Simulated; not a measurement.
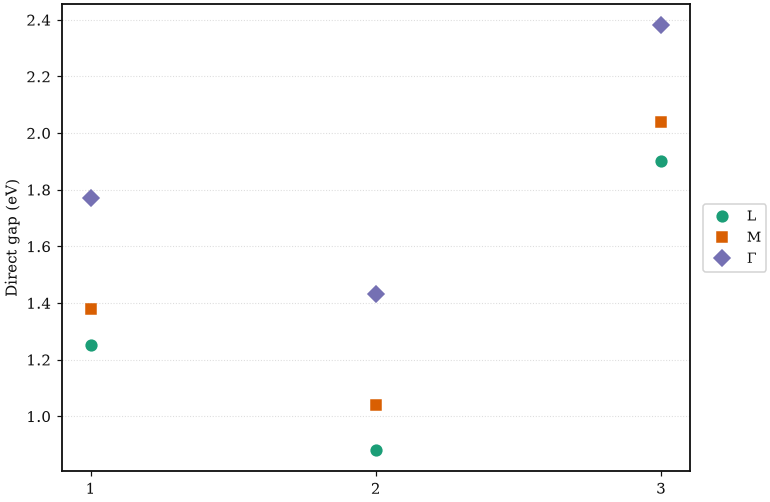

Direct gap at each named k point, by several methods on one cell of CdI2-type GeSe₂, space group P-3m1, 3 atoms in the cell, relaxed with r2SCAN+rVV10; a = 3.598 Å, c = 6.146 Å (hexagonal axes). All runs are without spin-orbit coupling and carry no moments. The smallest gap is indirect or lies off these points.

> Which column is which method? They are PBE0, r2SCAN and HSE06.

1 is HSE06; 2 is r2SCAN; 3 is PBE0.

| method | program | L (eV) | M (eV) | Γ (eV) |
| --- | --- | --- | --- | --- |
| r2SCAN | unnamed code | 0.88 | 1.04 | 1.43 |
| HSE06 | unnamed code | 1.25 | 1.38 | 1.77 |
| PBE0 | unnamed code | 1.90 | 2.04 | 2.38 |

> Does PBE0 open these direct gaps by one amount over r2SCAN?

The shifts are +1.02 eV at L, +1.00 eV at M and +0.95 eV at Γ, and at points that aren't plotted +1.07 eV (A), +1.27 eV (K) and +1.29 eV (H): over the named points that both runs hold, a spread of 0.34 eV on a mean of 1.10 eV, so one shift describes them only roughly.

Settings. r2SCAN: built-in PAW set, 12×12×4 k mesh, 500 eV cutoff, Fermi-Dirac smearing of 0.02 eV. HSE06: built-in PAW set, 6×6×4 k mesh, 420 eV cutoff, Fermi-Dirac smearing of 0.02 eV. PBE0: built-in PAW set, 6×6×4 k mesh, 420 eV cutoff, fixed occupations.

These are three of the 5 methods that were run on this cell. Spin-orbit coupling is left out, which matters for Se and Ge. The PAW data sets were made with another functional. The cell was built by a generator and needn't be a form met in nature. HSE06 and PBE0: the k mesh is thin for exact exchange. LDA, GGA and most meta-GGA functionals understate gaps. Over all k points computed the smallest gap is 0.09 eV in r2SCAN, 0.41 eV in HSE06 and 1.04 eV in PBE0.

Wall time of the runs with 3 atoms in the input: r2SCAN single point, 20 s; PBE0 single point, 3.7 min; HSE06 single point, 3.7 min. They ran on 2 threads of Arm Neoverse N1. Launch command: `dft run input.yaml --threads 2 --pin off --max-ram 2211MiB --backend cpu --events-out ev --progress --plain --runs-dir out`. The times give a sense of scale, and aren't a controlled comparison. The hosts were shared, so the times are rough. The program was a development build.
